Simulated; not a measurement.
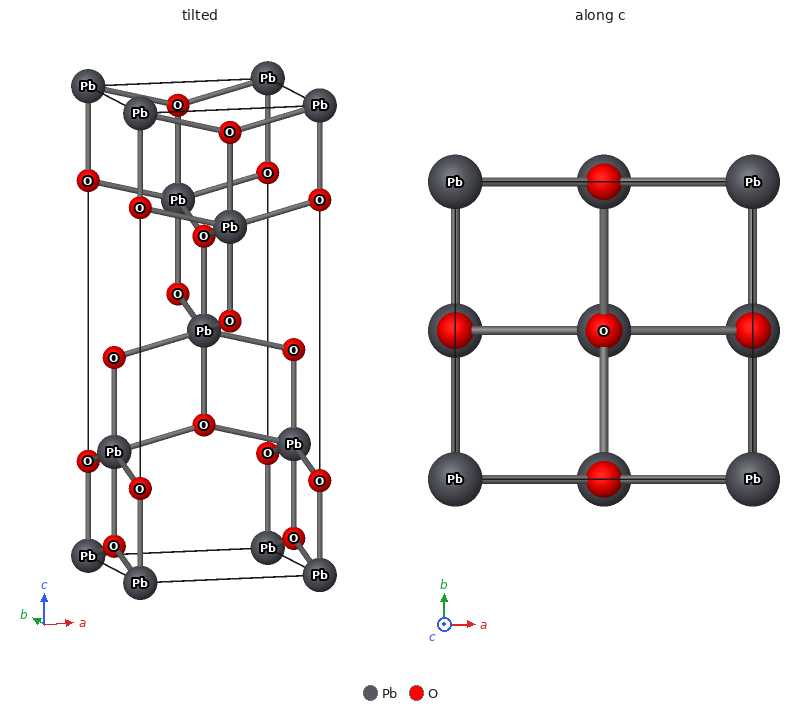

This ball-and-stick model is shown slightly off an axis and along the c axis. The edges of the conventional unit cell are marked. Cell: a = 4.30 Å, b = 4.30 Å, c = 10.92 Å, α = 90.00°, β = 90.00°, γ = 90.00°.

Its origin is a structure type filled with these elements by a generator (whether the compound takes this form wasn't checked). Earlier steps of the study may have refined or changed the cell and positions. It went into a calculation with the program.

Q: What structure is drawn here?

A: The compound is PbO$_{2}$. The space group is I4_1/amd (No. 141); the lattice is body-centred tetragonal. The arrangement is known as anatase. It has 12 atoms to the cell (4 Pb, 8 O). Each Pb atom is coordinated by six O at about 2.2 Å. Each O has three Pb at about 2.2 Å. The bonds build a three-dimensional framework.

Calculation details: DFT PBEsol, scalar-relativistic, plane waves, PAW; 420 eV cutoff, k-points about 0.17 Å⁻¹ apart, Gaussian smearing of 0.1 eV, no spin polarisation.

Q: Is the electronic structure metallic or gapped?

A: No gap: in this calculation bands cross the Fermi level.

Q: What charge does Bader's analysis assign to each element?

A: Pb +2.00 e; O -1.00 e.

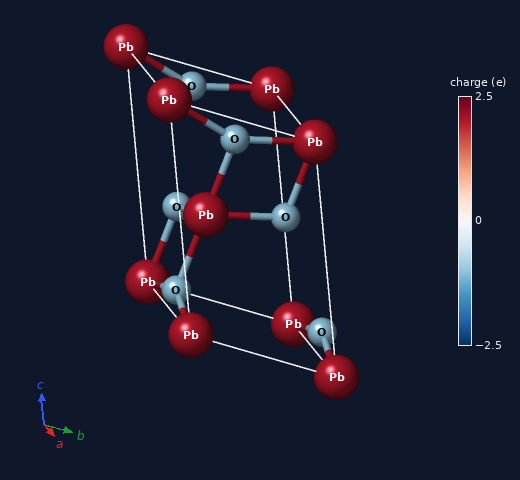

The atoms coloured by those charges. The run's cell of 6 atoms is drawn in a reduced setting, so axes and origin can differ from the first picture.

Q: Is this an equilibrium geometry for the method given?

A: No. The largest force is 0.13 eV/Å, on O. The pressure is -4.2 GPa, so the cell would contract.

The PBEsol single point behind this (6 atoms in its input) took 2.5 min of wall time on one thread of Arm Neoverse V1, with a peak memory of 0.93 GiB. The command was `dft run input.yaml --threads 1 --pin off --max-ram 2560MiB --backend cpu --events-out ev --progress --plain --runs-dir out`. The host was shared, and the program was a development build.
